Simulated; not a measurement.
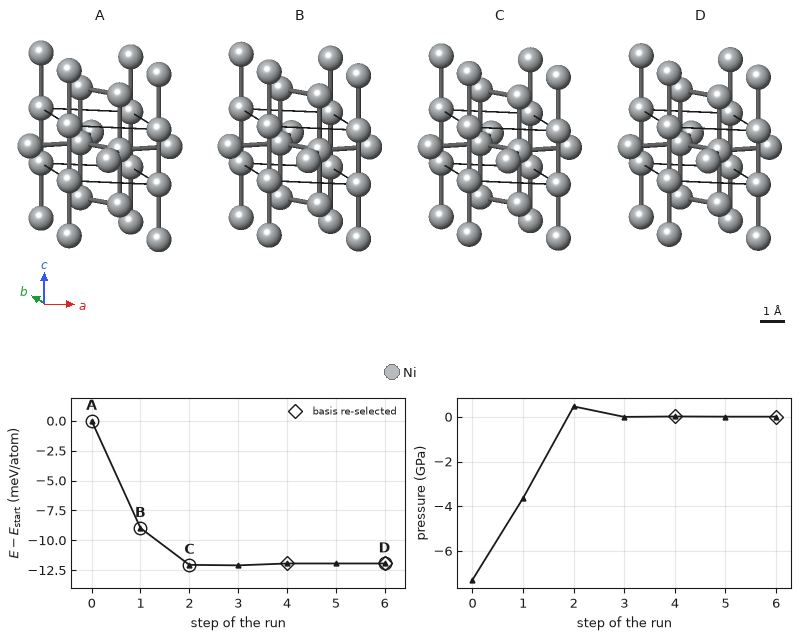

Frames of a relaxation of a crystal of Ni (a generated structure, set up in P6/mmm), marked on the history of the run. A ball-and-stick model of the cell of the calculation, seen slightly off an axis.

Phase: omega (AlB2-type).

These are results of DFT, PBEsol, plane waves (420 eV) with PAW, scalar-relativistic, not measurements.

The input:
```yaml
crystal:
  lattice:
    - [3.9540713024, 0.0, 0.0]
    - [-1.9770356512, 3.4243261962, 0.0]
    - [0.0, 0.0, 2.4238457083]
  atoms:
    - { symbol: Ni, position: [0.0, 0.0, 0.0] }
    - { symbol: Ni, position: [0.3333333333, 0.6666666667, 0.5] }
    - { symbol: Ni, position: [0.6666666667, 0.3333333333, 0.5] }
hamiltonian:
  xc: pbesol
  pseudopotentials:
    kind: paw
    paw:
      Ni: "pseudopotentials/Ni.paw"
basis:
  ecutwfc: 420
  fft_grid_basis: typed
kpoints:
  mp_grid: { grid: [9, 9, 13], shift: [0, 0, 0] }
magnetization:
  spin_polarized: false
scf:
  occupations: { method: fermi_dirac, width: 0.1 }
relax:
  max_steps: 60
  f_tol: 0.01
  cell: {}
```

Describe the path.

No atom moves by more than 0.005 Å relative to the cell. The drawn cell changes as follows: a = b 3.954 → 3.931 Å (−0.6 %), c 2.424 → 2.364 Å (−2.5 %); the volume changes by −3.6 %. Near-neighbour distances that change, for instance: Ni1–Ni1 2.424 → 2.364 Å, Ni2–Ni3 2.283 → 2.269 Å. The space group stays P6/mmm (No. 191). Over 4 accepted moves (6 points after the start) the energy falls by 11.9 meV per atom. All forces vanish by symmetry, so only the cell relaxes. The pressure goes from −7.29 to 0.01 GPa. At 2 points the geometry stayed and the basis and grid were re-selected for the new cell (energy shift of 0.2 meV per atom at most each time). The program noted that a PAW file was made for another functional than the run's. Energy changes below include the shifts from bases selected anew. From step 0 to 1: volume −1.9 %, energy −9.0 meV per atom. From step 1 to 2: volume −1.9 %, energy −3.1 meV per atom. From step 2 to 6: volume +0.2 %, energy +0.1 meV per atom.

```csv
step,"E − E(0), meV/atom","pressure, GPa","volume, Å³/atom",note
0,0.00,-7.29,10.940,
1,-8.97,-3.64,10.730,
2,-12.05,0.47,10.521,
3,-12.09,0.00,10.544,
4,-11.93,0.02,10.544,"same geometry, new basis"
5,-11.93,0.01,10.544,
6,-11.93,0.01,10.544,"same geometry, new basis"
```

The PBEsol relaxation behind this (3 atoms in its input) took 17 s of wall time on 2 threads of Intel Xeon Platinum 8375C (Ice Lake). The host was shared, and the program was a development build.
